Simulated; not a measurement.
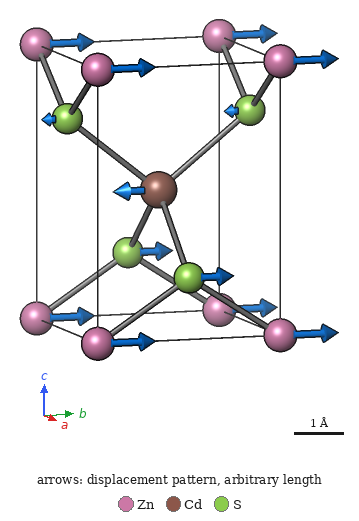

The lowest optical mode of crystalline ZnCdS₂ (a generated structure), space group P-4m2 (No. 115), at the zone centre. The blue arrows give the relative displacements of the atoms. A ball-and-stick model of the cell of the calculation, seen slightly off an axis.

The calculation used DFT PBE, scalar-relativistic, plane waves, PAW.

Input file:
```yaml
crystal:
  lattice:
    - [3.9964569128, 0.0, 0.0]
    - [0.0, 3.9964569128, 0.0]
    - [0.0, 0.0, 5.7443837469]
  atoms:
    - { symbol: Zn, position: [0.0, 0.0, 0.0] }
    - { symbol: Cd, position: [0.5, 0.5, 0.5] }
    - { symbol: S, position: [0.0, 0.5, 0.2248601817] }
    - { symbol: S, position: [0.5, 0.0, 0.7751398183] }
basis:
  ecutwfc: 420
kpoints:
  mp_grid: { grid: [8, 8, 6] }
hamiltonian:
  xc: pbe
scf:
  occupations: { method: fixed }
output:
  eigenvalues: true
phonons:
  method: dfpt
  dielectric: true
  rigid_motions: translations
  eigenvectors: true
  qmesh: [2, 2, 1]
  temperatures: { t_max: 1000, t_step: 100 }
  qpath:
    path:
      - [[0.0, 0.0, 0.0], [0.0, 0.5, 0.0], [0.5, 0.5, 0.0], [0.0, 0.0, 0.0], [0.0, 0.0, 0.5], [0.0, 0.5, 0.5], [0.5, 0.5, 0.5], [0.0, 0.0, 0.5]]
      - [[0.0, 0.5, 0.0], [0.0, 0.5, 0.5]]
      - [[0.5, 0.5, 0.0], [0.5, 0.5, 0.5]]
    npoints: 8
```

Launched with:
```bash
dft run input.yaml --threads 1 --pin off --max-ram 2560MiB --backend cpu --events-out ev --progress --plain --runs-dir out
```

Frequencies are those without the non-analytic (LO–TO) term.

### Is the structure stable against all modes at this point?

Yes: this softest mode has a real frequency, and so have all others here. That speaks for this wave vector alone: the rest of the zone isn't judged here. This is the E mode (doubly degenerate; one member of the set is drawn) at 69 cm⁻¹, the lowest optical level, infrared- and Raman-active by symmetry. All motion is along b; it mainly bends the S–Zn, Cd–S bonds; the kinetic energy is shared as Zn 47 %, Cd 39 %, S 14 %. Its infrared intensity is 0.031 (D/Å)²/amu for the set.

The PBE phonon run behind this took 11 min (wall time) on one thread of Intel Xeon Platinum 8488C (Sapphire Rapids), with a peak memory of 2 GiB. The host was shared, and the program was a development build.
